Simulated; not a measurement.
System: Al4Ga4P7.

```
Al Ga P
1.0
    -3.85277   -3.86283    5.45239
    -7.71383    0.00425   -0.00274
    -3.85653   -3.87470   -5.46358
Al Ga P
4 4 7
Cartesian
  -5.8021 -5.7802 -2.6914
  -5.7898 -5.7779 2.7252
  -5.7867 -2.0101 2.6893
  -5.8108 -1.9682 -2.6963
  -11.3531 -3.8595 -0.1558
  -11.5540 -3.8697 -5.4279
  -7.8452 -3.8725 -0.0797
  -7.7485 -3.8653 -5.4111
  -7.7421 -1.9398 1.3806
  -11.5718 -5.7732 1.3654
  -3.8443 -1.9541 1.3683
  -7.7340 -5.7968 1.3831
  -9.6454 -3.8685 4.0918
  -5.7939 -3.8739 4.1411
  -5.7832 -3.8730 -1.3150
```

Space group P1; a generated structure, not necessarily the stable one; computed without spin polarisation.

All numbers below come from DFT PBE, scalar-relativistic, plane waves, PAW.

Q: Predict the valence pseudo-density and electron localisation function between the atoms.

A: Ga–P (2.38 Å): the density is about 0.53 e/Å³ at the midpoint; the ELF peaks at about 0.90 in the valence shell of P, 0.8 Å from its nucleus, and is about 0.75 at the midpoint.
Ga–P (2.40 Å): the density is about 0.49 e/Å³ at the midpoint; the ELF peaks at about 0.90 in the valence shell of P, 0.9 Å from its nucleus, and is about 0.70 at the midpoint.
Ga–P (2.44 Å): the density is about 0.47 e/Å³ at the midpoint; the ELF peaks at about 0.90 in the valence shell of P, 0.8 Å from its nucleus, and is about 0.70 at the midpoint.

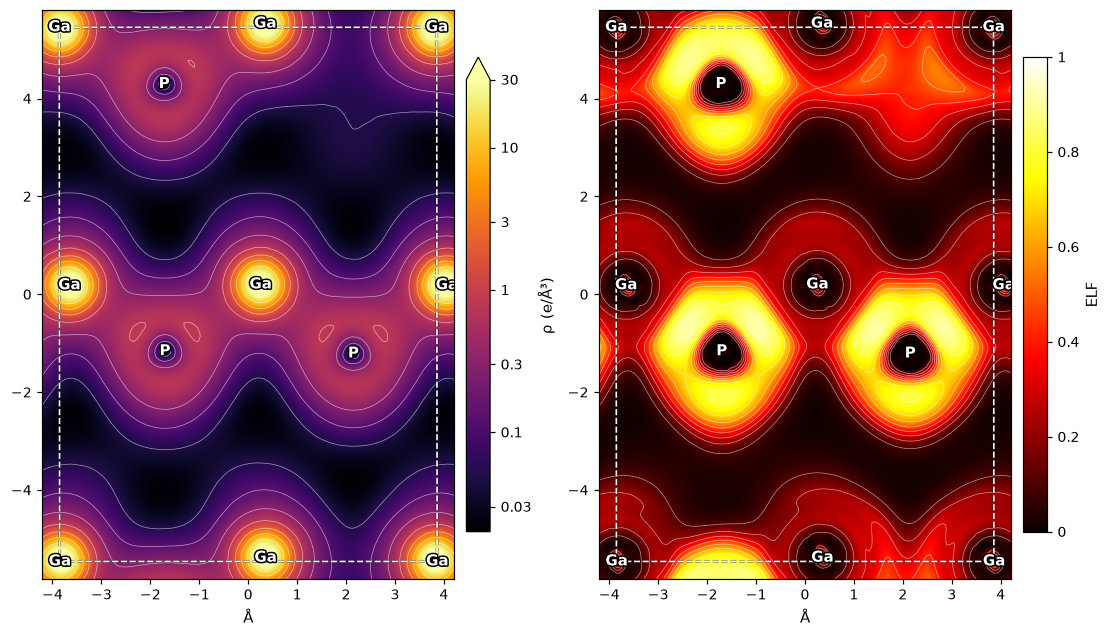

Computed valence pseudo-density and electron localisation function on the (101) plane of the conventional cell, in this order. 

The density is the valence pseudo-density of a PAW calculation; it isn't the true density close to the nuclei.

Cost: the PBE single point behind this (15 atoms in its input) took 77 s (wall time) on 4 threads of Arm Neoverse V1, with a peak memory of 1.3 GiB. Command: `dft run input.yaml --threads 4 --pin off --max-ram 9216MiB --backend cpu --events-out ev --progress --plain --runs-dir out`. The host was shared, so the time is rough. The program was a development build.
